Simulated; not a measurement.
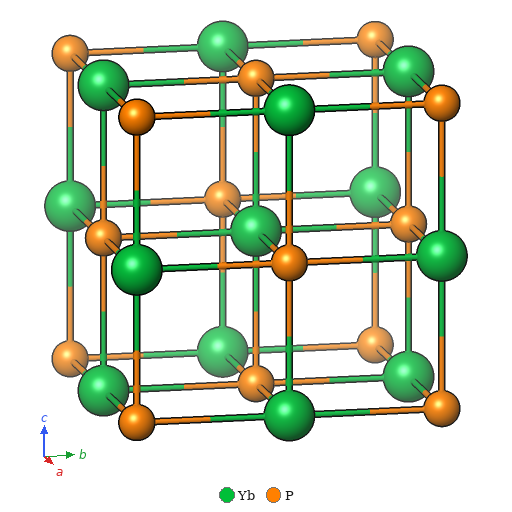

System: YbP, space group Fm-3m (No. 225) (cell built by us, not taken from a database). The picture shows the conventional cell.

Input of the run:
```
crystal:
  lattice:
    - [0.0, 2.7571642171, 2.7571642171]
    - [2.7571642171, 0.0, 2.7571642171]
    - [2.7571642171, 2.7571642171, 0.0]
  atoms:
    - { symbol: Yb, position: [0.5, 0.5, 0.5], spin: 0.05 }
    - { symbol: P, position: [0.0, 0.0, 0.0] }
basis:
  ecutwfc: 420
  ecutrho_ratio: 4
kpoints:
  mp_grid: { grid: [10, 10, 10] }
hamiltonian:
  xc: pbesol
scf:
  occupations: { method: gaussian, width: 0.15 }
  lower_state_search: "off"
output: {}
magnetization:
  spin_polarized: true
phonons:
  method: fd
  supercell: [2, 2, 2]
  qpath:
    path:
      - [[0.0, 0.0, 0.0], [0.5, 0.0, 0.5], [0.625, 0.25, 0.625]]
      - [[0.375, 0.375, 0.75], [0.0, 0.0, 0.0], [0.5, 0.5, 0.5], [0.5, 0.25, 0.75], [0.5, 0.0, 0.5]]
    npoints: 6
  temperatures: { t_min: 0, t_max: 1000, t_step: 100 }
checkpoint:
  read: start.run
  write: ck
  compress: false
  write_wavefunctions: false
  write_every: 100000
```

Run as:
```bash
dft run input.yaml --threads 4 --pin off --max-ram 8192MiB --backend cpu --events-out ev --progress --plain --runs-dir out
```

Method: plane-wave density functional theory, PAW datasets, Gaussian smearing 0.15 eV: harmonic lattice thermodynamics at fixed volume from displacements in the supercell given; kB is Boltzmann's constant. Level: PBEsol, collinear spin. The state reached is without moments.

- PAW set: soft_2
- wave cutoff: 420 eV
- k mesh of unit cell: 10×10×10
- supercell: (2, 2, 2)

Predict the phonon free energy, phonon entropy and phonon heat capacity against temperature. The temperature takes the values 100, 200, 300, 400, 500, 600, 700, 800, 900, 1000 K.

The phonon free energy falls from 28 meV/atom at temperature 100 K to −392 meV/atom at 1000 K. The phonon entropy rises from 1.386 kB/atom at temperature 100 K to 7.572 kB/atom at 1000 K. The phonon heat capacity rises from 1.842 kB/atom at temperature 100 K to 2.981 kB/atom at 1000 K. The zero point phonon energy is 32.1 meV/atom.

| temperature (K) | phonon free energy (meV/atom) | phonon entropy (kB/atom) | phonon heat capacity (kB/atom) |
| --- | --- | --- | --- |
| 100 | 28 | 1.386 | 1.842 |
| 200 | 8 | 2.952 | 2.593 |
| 300 | −22 | 4.051 | 2.805 |
| 400 | −61 | 4.871 | 2.887 |
| 500 | −105 | 5.520 | 2.927 |
| 600 | −155 | 6.056 | 2.949 |
| 700 | −210 | 6.511 | 2.962 |
| 800 | −267 | 6.908 | 2.971 |
| 900 | −328 | 7.258 | 2.977 |
| 1000 | −392 | 7.572 | 2.981 |

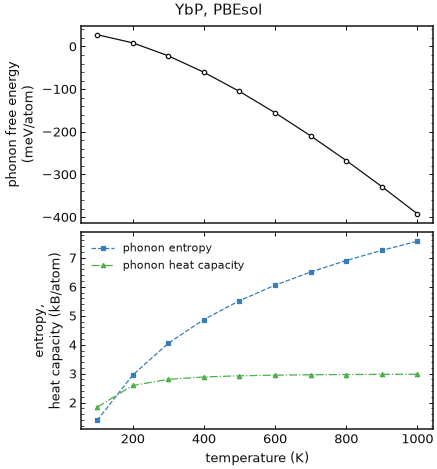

Keep in mind: a metal or a gap under 0.1 eV, low and unstable modes depend on mesh and smearing.

Timing: the PBEsol phonon run behind this took 3.9 min of wall time on 4 threads of Arm Neoverse N1, with a peak memory of 2 GiB. The host was shared, so the time is rough. The program was a development build.
